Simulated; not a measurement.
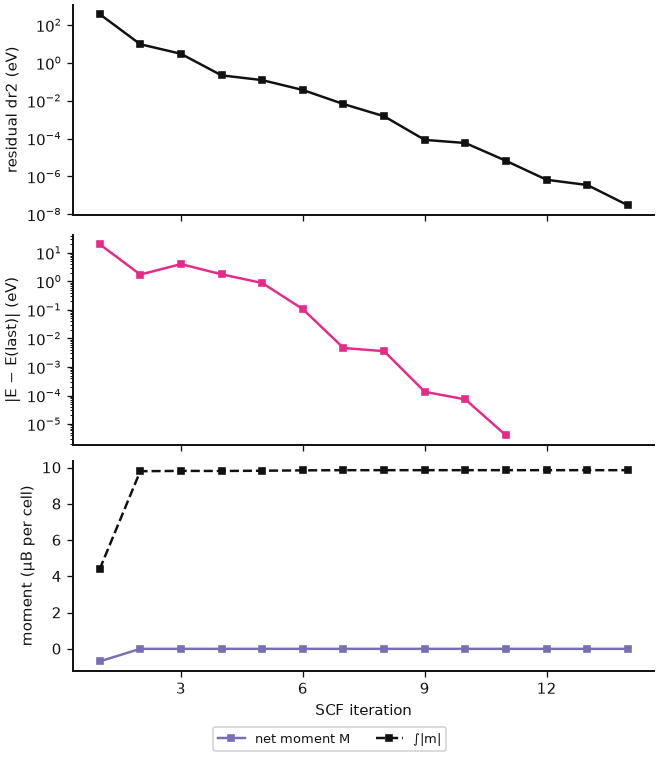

The plot shows the SCF iterations of a calculation: density residual dr2, distance of the Harris–Foulkes energy from its last value, magnetic moments. Energy differences below 3 × 10⁻⁶ eV aren't drawn. dr2 is the charge part; the magnetisation has a residual of its own.

MnF₂ (6 atoms in the cell), run with an electronic-structure code.

```
crystal:
  lattice:
    - [4.917687, 0.001771, 0.023569]
    - [0.001771, 4.851151, 0.093627]
    - [0.01601, 0.063599, 3.383782]
  atoms:
    - { symbol: Mn, position: [0.020713, 0.988515, 0.01072], spin: -4.1 }
    - { symbol: Mn, position: [0.507384, 0.505057, 0.499893], spin: 4.2 }
    - { symbol: F, position: [0.30437, 0.320187, 0.98116] }
    - { symbol: F, position: [0.175825, 0.836884, 0.495614] }
    - { symbol: F, position: [0.713868, 0.684329, 0.967136] }
    - { symbol: F, position: [0.792192, 0.207453, 0.490694] }
kpoints:
  mp_grid: { grid: [1, 1, 1], shift: [0.5, 0.5, 0.5] }
magnetization:
  spin_polarized: true
scf:
  occupations: { method: fermi_dirac }
  max_iter: 100
hamiltonian:
  pseudopotentials: { kind: paw }
  xc: r2scan
  hubbard:
    projectors: all-electron-ortho-atomic
    sites: [{ species: Mn, l: d, u_eff: 2.12 }]
basis:
  ecutwfc: 500
output:
  forces: true
  stress: true
  eigenvalues: true
```

Command:
```bash
dft run input.yaml --threads 1 --pin off --max-ram 2560MiB --backend cpu --events-out ev --progress --plain --runs-dir out
```

**Did the calculation converge?**

It converged, after 14 iterations. The residual falls at every step. The program keeps the magnetisation out of the quasi-Newton mixer until iteration 4 and then restarts the mixer with it. The state reached needn't be the lowest one.

**Read the residual at the first and at the last step drawn.**

It starts near 400 and ends near 3 × 10⁻⁸ eV.

**What happens to the magnetisation?**

The net moment goes from −0.7 to 0.0 μB per cell. ∫|m| ends at 9.9 μB, so the local moments cancel.

**Is anything amiss with this input?**

The input holds a fault (one k-point for a small cell). The SCF closed all the same, which doesn't make the results meaningful for the real system.

The run behind this (6 atoms in its input) needed 17 s (wall time) on one thread (processor not recorded). The program was a development build.
